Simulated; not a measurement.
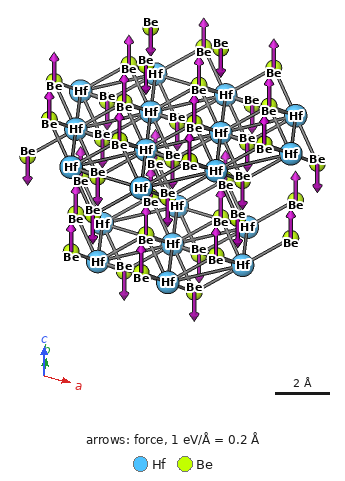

Starting geometry of a crystal of HfBe₂ (built on the cadmium chloride_166 type) (coarse preliminary run) with the computed forces as purple arrows. A ball-and-stick model of the atoms within 5.8 Å of the atom that moves most (axes of the conventional cell (3 times the calculation's cell)), seen from a free direction. Lengths and directions refer to the drawn axes.

Case: cadmium chloride type (R-3m, No. 166).

Method: DFT PBE, scalar-relativistic, plane waves, PAW. Settings: plane-wave cutoff 420 eV; k-point mesh 6 × 6 × 6; occupations gaussian; smearing width 0.1 eV; no spin polarisation; cell and atoms relaxed; force threshold 0.04 eV/Å; at most 70 steps.

**What follows when this structure is relaxed?**

It isn't relaxed: the largest force vector, on Be atoms, is 6.25 eV/Å. The atoms end up moving mostly along the starting forces (cosine between the two patterns 1.00). Over 6 accepted moves (7 points after the start) the energy falls by 1762 meV per atom. Largest force component: 6.3 eV/Å at the start, 0.029 eV/Å at the end. The pressure goes from 49.28 to −0.13 GPa. The SCF was repeated once at an unchanged geometry on a basis and grid sized afresh for the cell, which shifted the energy by 1.0 meV per atom at most. The largest moves relative to the cell, 0.71 Å, are those of Be atoms. Hf stays in place. The drawn cell changes as follows: a = b 3.125 → 3.039 Å (−2.8 %), c 14.159 → 16.324 Å (+15.3 %); the volume changes by +9.0 %. Near-neighbour distances that change, for instance: Be–Be 2.971 → 2.189 Å, Be–Hf 2.156 → 2.710 Å, Hf–Hf 3.125 → 3.039 Å. New near contacts form: Be–Be (2.97 → 2.19 Å). Bond angles that change, for instance: Hf–Be–Hf 92.9° → 68.2°. The space group stays R-3m (No. 166). Cost: 7.8 s on 1 thread of Intel(R) Xeon(R) 6975P-C (Granite Rapids), with other jobs on the host, peak memory 0.4 GiB.
